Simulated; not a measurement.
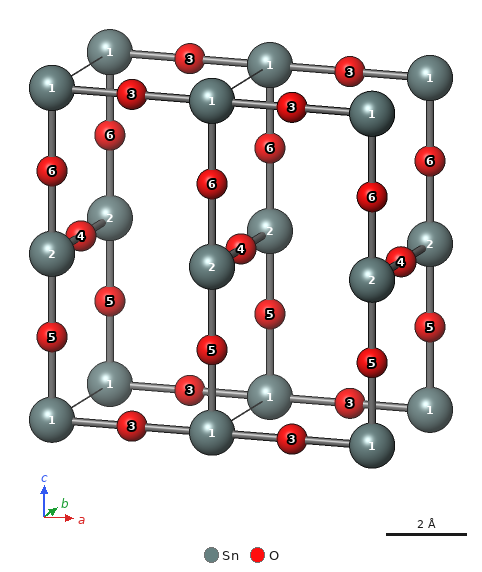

Starting structure of a crystal of SnO2 (a generated structure, set up in P4_2/mmc) (coarse preliminary run). A ball-and-stick model of the cell of the calculation, repeated 2 × 1 × 1 with one cell outlined, seen slightly off an axis.

Method: DFT PBE, scalar-relativistic, plane waves, PAW.

The input:
```yaml
crystal:
  lattice:
    - [4.284, 0.0, 0.0]
    - [0.0, 4.284, 0.0]
    - [0.0, 0.0, 8.568]
  atoms:
    - { symbol: Sn, position: [0.0, 0.0, 0.0] }
    - { symbol: Sn, position: [0.0, 0.0, 0.5] }
    - { symbol: O, position: [0.5, 0.0, 0.0] }
    - { symbol: O, position: [0.0, 0.5, 0.5] }
    - { symbol: O, position: [0.0, 0.0, 0.25] }
    - { symbol: O, position: [0.0, 0.0, 0.75] }
basis:
  ecutwfc: 420
kpoints:
  mp_grid: { grid: [4, 4, 2] }
hamiltonian:
  xc: pbe
scf:
  occupations: { method: gaussian, width: 0.1 }
  lower_state_search: "off"
output:
  forces: true
  stress: true
  eigenvalues: true
relax:
  adjacent_minimum: "off"
  f_tol: 0.04
  max_steps: 70
  cell: { stress_tol: 0.4 }
```

Command:
```bash
dft run input.yaml --threads 1 --pin off --max-ram 2048MiB --backend cpu --events-out ev --progress --plain --runs-dir out
```

What does the optimiser find from here?

The energy falls by 288 meV per atom in 5 accepted moves (7 points after the start). All forces vanish by symmetry, so only the cell relaxes. The pressure goes from −11.76 to 0.11 GPa. At 2 points the geometry stayed and the basis and grid were re-selected for the new cell (energy shift of 5.2 meV per atom at most each time). The atoms keep their places relative to the cell (all moves are under 0.005 Å). Cell: a = b 4.284 → 3.946 Å (−7.9 %), c 8.568 → 7.824 Å (−8.7 %). Volume −22.5 %. Near-neighbour distances that change, for instance: Sn1–O5 2.142 → 1.956 Å, Sn1–O3 2.142 → 1.973 Å. The space group stays P4_2/mmc (No. 131). Cost: 28 s on 1 thread of Arm Neoverse V2 (shared host), peak memory 0.39 GiB.

The structure at the end:

```xyz
6
Lattice="3.9457 0.0000 0.0000 0.0000 3.9457 0.0000 0.0000 0.0000 7.8242" Properties=species:S:1:pos:R:3 pbc="T T T"
Sn    0.0000    0.0000    7.8242
Sn    0.0000    0.0000    3.9121
O     1.9729    0.0000    7.8242
O     0.0000    1.9729    3.9121
O     0.0000    0.0000    1.9560
O     0.0000    0.0000    5.8681
```

After the run, drawn alike:

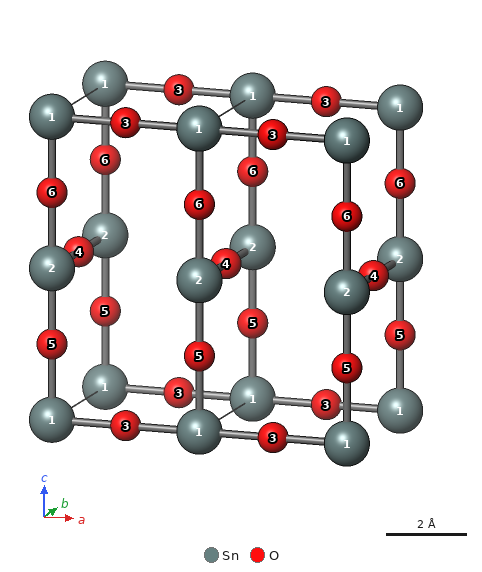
